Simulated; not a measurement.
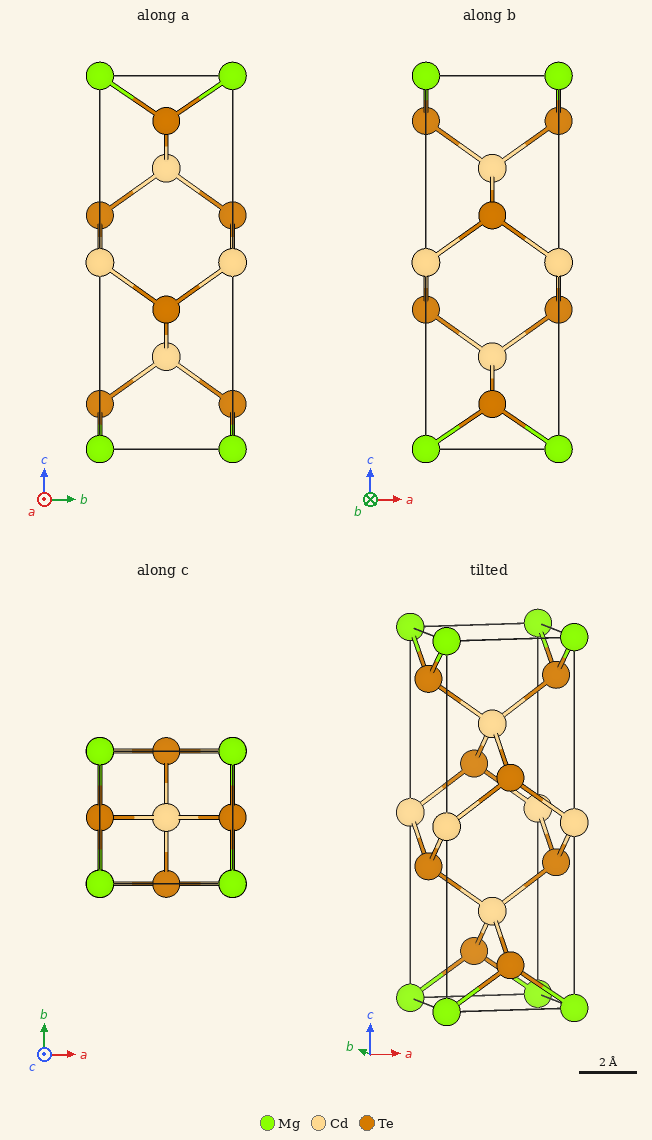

A ball-and-stick picture of a crystal structure, seen along the a axis, along the b axis, along the c axis and slightly off an axis. The wireframe shows the conventional unit cell.

Lattice parameters: a = 4.670 Å, b = 4.670 Å, c = 13.134 Å, α = 90.00°, β = 90.00°, γ = 90.00°. Put a along x and b in the xy plane.

Question: Transcribe the picture into a POSCAR file, with free fractional coordinates to two decimals.

Answer:
```
Mg Cd Te
1.0
     4.670    0.000    0.000
     0.000    4.670    0.000
     0.000    0.000   13.134
Mg Cd Te
1 3 4
Direct
  0.00 0.00 0.00
  0.50 0.50 0.75
  0.50 0.50 0.25
  0.00 0.00 0.50
  0.00 0.50 0.88
  0.50 0.00 0.12
  0.00 0.50 0.37
  0.50 0.00 0.63
```

The starting point was a structure type filled with these elements by a generator (whether the compound takes this form wasn't checked). Relaxation method: DFT PBE, scalar-relativistic, plane waves, PAW.

Timing: the PBE cell relaxation behind this (8 atoms in its input) took 2.6 min of wall time on one thread of Intel Xeon Platinum 8375C (Ice Lake), with a peak memory of 0.74 GiB. The host was shared with other jobs. The program was a development build.
